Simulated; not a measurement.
## Energy of TiO along an even scaling of the cell

System: TiO (Fm-3m, 2 atoms in the cell).
Method: DFT PBEsol, scalar-relativistic, plane waves, PAW, spin-polarised.

The 7 runs differ only in the geometry, by an even scaling of the cell at fixed fractional positions. The structure was built on a prototype by a generator; it need not be a known phase.

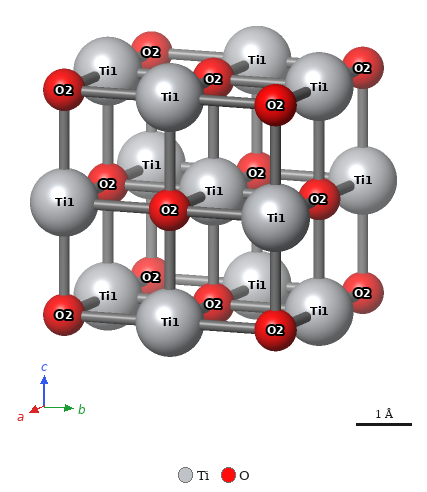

Figure 1. The structure of run 4 (ball-and-stick view of the cell 4 times as large as that of the calculation, set on its symmetry axes, seen slightly off an axis; atoms are numbered from 1 in the order of the input).

### Input of run 4
```yaml
crystal:
  lattice:
    - [0.0, 2.1119464077, 2.1119464077]
    - [2.1119464077, 0.0, 2.1119464077]
    - [2.1119464077, 2.1119464077, 0.0]
  atoms:
    - { symbol: Ti, position: [0.5, 0.5, 0.5], spin: 0.05 }
    - { symbol: O, position: [0.0, 0.0, 0.0] }
basis:
  ecutwfc: 420
  ecutrho_ratio: 4
kpoints:
  mp_grid: { grid: [12, 12, 12] }
hamiltonian:
  xc: pbesol
scf:
  occupations: { method: gaussian, width: 0.05 }
output:
  forces: true
  stress: true
  eigenvalues: true
  populations: true
magnetization:
  spin_polarized: true
```

Lattice vectors (Å) and fractional positions of run 4:
```
   0.000000    2.111946    2.111946
   2.111946    0.000000    2.111946
   2.111946    2.111946    0.000000
Ti  0.500000  0.500000  0.500000
O   0.000000  0.000000  0.000000
```

Run 5 differs from it as follows:
```diff
-    - [0.0, 2.1119464077, 2.1119464077]
-    - [2.1119464077, 0.0, 2.1119464077]
-    - [2.1119464077, 2.1119464077, 0.0]
+    - [0.0, 2.1259332154, 2.1259332154]
+    - [2.1259332154, 0.0, 2.1259332154]
+    - [2.1259332154, 2.1259332154, 0.0]
```

### Results, with one run withheld

| run | volume per atom (Å³) | free energy per atom, from the lowest run given (meV) | pressure (GPa) |
| --- | --- | --- | --- |
| 1 | 9.043 | 12.56 | 11.10 |
| 2 | 9.232 | 3.01 | 5.24 |
| 3 | 9.359 | 0.27 | 1.64 |
| 4 | 9.420 | 0.00 | −0.01 |
| 5 | 9.608 | ? | ? |
| 6 | 9.797 | 10.90 | −8.93 |
| 7 | 10.389 | 64.61 | −19.54 |

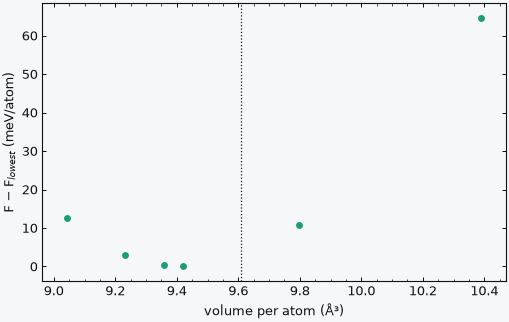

Figure 2. Free energy per atom of the runs given; the dotted line marks run 5.

Estimate the energy of run 5 from the others.

A cubic polynomial in V^(−2/3) (the Birch–Murnaghan form), fitted to the 6 runs given, misses them by at most 0.02 meV per atom. With x = V^(−2/3) − 0.22257 Å⁻², it reads F = 0.86248 − 1066.2 x + 3.2502e+05 x² + 3.6466e+05 x³ (meV per atom). At run 5 it gives 2.81 meV per atom, and the run itself gives 2.79. The slope of the fit gives a pressure −dF/dV of −4.71 GPa there, and the run prints −4.71 GPa. The fit has its minimum at 9.420 Å³ per atom, where V d²F/dV² gives 248 GPa: the bulk modulus at this level, since symmetry fixes the shape and the positions.

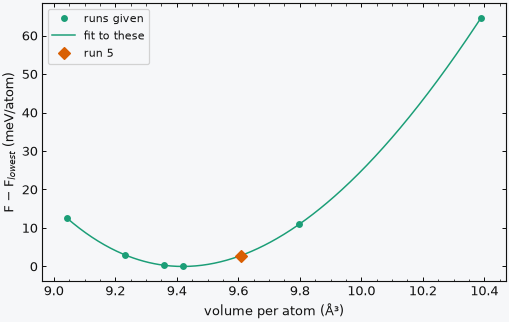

Figure 3. The fit and the withheld run.

### Output, shortened to warnings, some set-up lines, iterations and results (run 5)
```
WARN: the starting moments were not kept: the SCF closed with an absolute magnetisation of 6.6e-7 μB, where they sum to 0.05 μB in size (1 site). That is at most 0.1 of that sum. Measured as dr2_m measures the in/out step, that magnetisation stands 2.0e-13 eV from none, at or under the dr2_threshold of 1.0e-7 eV: it is no larger than a step whose dr2_m would equal this threshold. The system may …
Basis set: ecut = 420 eV, 339 PW (Γ), exchange–correlation on 48×48×48 points (8 copies of the dense FFT grid, shifted against one another)
Symmetry: 48 space group operations
k-points: 72 of 1728
Initial density: superposition of atomic densities (chi_scale 0.1, normalization cell, long waves kept (reshape's long-wave potential 0.00 eV rms))
[...]
SCF iter   1: F=—  HF=-3036.485532 eV  |F-HF|=—  |Δ(HF+E_count)|=         —  Δρ=4.06e-2 (↑3.88e-2 ↓4.06e-2)  dr2=7.79e-1  dr2_m=8.50e-4  M=0.008 μB ∫|m|=0.009 μB  β_m=0.30  …
SCF iter   2: F=—  HF=-3036.791172 eV  |F-HF|=—  |Δ(HF+E_count)|=   3.06e-1  Δρ=2.37e-2 (↑2.25e-2 ↓2.37e-2)  dr2=2.56e-1  dr2_m=3.57e-4  M=0.010 μB ∫|m|=0.011 μB  β_m=0.49  …
SCF iter   3: F=—  HF=-3037.061410 eV  |F-HF|=—  |Δ(HF+E_count)|=   2.70e-1  Δρ=4.85e-3 (↑4.53e-3 ↓4.85e-3)  dr2=8.15e-3  dr2_m=7.62e-5  M=0.005 μB ∫|m|=0.006 μB  β_m=0.61  …
SCF iter   4: F=—  HF=-3037.072609 eV  |F-HF|=—  |Δ(HF+E_count)|=   1.12e-2  Δρ=1.15e-3 (↑1.15e-3 ↓1.15e-3)  dr2=5.40e-4  dr2_m=1.00e-5  M=0.002 μB ∫|m|=0.002 μB  β_m=0.61  …
SCF iter   5: F=—  HF=-3037.072492 eV  |F-HF|=—  |Δ(HF+E_count)|=   1.17e-4  Δρ=2.40e-4 (↑2.40e-4 ↓1.18e-4)  dr2=1.27e-5  dr2_m=1.92e-6  M=0.001 μB ∫|m|=0.001 μB  β_m=0.72  …
SCF iter   6: F=—  HF=-3037.072497 eV  |F-HF|=—  |Δ(HF+E_count)|=   5.08e-6  Δρ=8.18e-5 (↑4.72e-5 ↓8.18e-5)  dr2=1.52e-6  dr2_m=3.26e-7  M=0.000 μB ∫|m|=0.000 μB  β_m=0.77  …
SCF iter   7: F=—  HF=-3037.072498 eV  |F-HF|=—  |Δ(HF+E_count)|=   7.64e-7  Δρ=1.72e-5 (↑1.49e-5 ↓1.72e-5)  dr2=8.57e-9  dr2_m=4.38e-8  M=0.000 μB ∫|m|=0.000 μB  β_m=0.88  …
SCF iter   8: F=—  HF=-3037.072498 eV  |F-HF|=—  |Δ(HF+E_count)|=   4.56e-9  Δρ=5.65e-6 (↑3.80e-6 ↓5.65e-6)  dr2=1.51e-8  dr2_m=3.77e-10  M=0.000 μB ∫|m|=0.000 μB  β_m=0.82  …
SCF iter   9: F=—  HF=-3037.072498 eV  |F-HF|=—  |Δ(HF+E_count)|=   2.56e-9  Δρ=5.05e-7 (↑5.05e-7 ↓4.52e-7)  dr2=1.84e-10  dr2_m=8.86e-13  M=0.000 μB ∫|m|=0.000 μB  β_m=0.83  …
SCF iter  10: F=-3037.072498 eV  HF=-3037.072498 eV  |F-HF|=1.91e-11  |Δ(HF+E_count)|=  1.03e-10  Δρ=1.64e-7 (↑1.64e-7 ↓1.46e-7)  dr2=1.99e-11  dr2_m=7.94e-14  M=0.000 μB …
SCF 1 converged in 10 iterations: F = -3037.072498 eV  dr2 = 1.99e-11
WARN: the starting moments were not kept: the SCF closed with an absolute magnetisation of 6.6e-7 μB, where they sum to 0.05 μB in size (1 site). That is at most 0.1 of that sum. Measured as dr2_m measures the in/out step, that magnetisation stands 2.0e-13 eV from none, at or under the …
SCF converged after 10 iterations
Magnetization: 0.0000 μB (9.0000 up, 9.0000 down)
Absolute magnetization: 0.0000 μB (∫|ρ↑−ρ↓|, with the PAW one-centre terms)
Spin contamination: 0.0000 ħ² per cell (⟨S²⟩ above its minimum at these occupations)
Per-site moments (μB) at R_I (Å): [(4.276157194395114e-7, 0.8769474513525), (1.2440789361215562e-8, 0.8769474513525)]
Free energy (F): -3037.072498 eV
Harris-Foulkes:  -3037.072498 eV  (|F-HF|=1.91e-11)
Internal energy: -3037.070842 eV  (E = F + TS)
E sigma→0 (E₀):  -3037.071670 eV
Entropy (-TS):   -0.001656 eV (-0.828 meV/atom)
Fermi energy:    17.723002 eV
--- Per-component energies (eV) ---
  E_band       = -93.365152
  E_kinetic    = 451.930230
  E_local      = -896.402580  (includes V_loc(G=0)·N_el)
  E_nonlocal   = 58.939924
  E_hartree    = 358.448152
  E_xc         = -171.152531
  E_vxc        = -217.257277  (∫ρ·V_xc dr)
  E_paw        = -1175.825870  (= ΣΔE_a)
  E_vpaw       = -207.474353  (= ΣTr[D̂ρ^β])
[...]
```

Warnings of the run: starting moments were lost or changed.

Run times: 7 timed runs behind this (PBEsol single point; inputs of 2 atoms) needed 0.79 to 0.99 s of wall time each (median 0.83 s), on 4 threads (processor not recorded). The program was a development build.
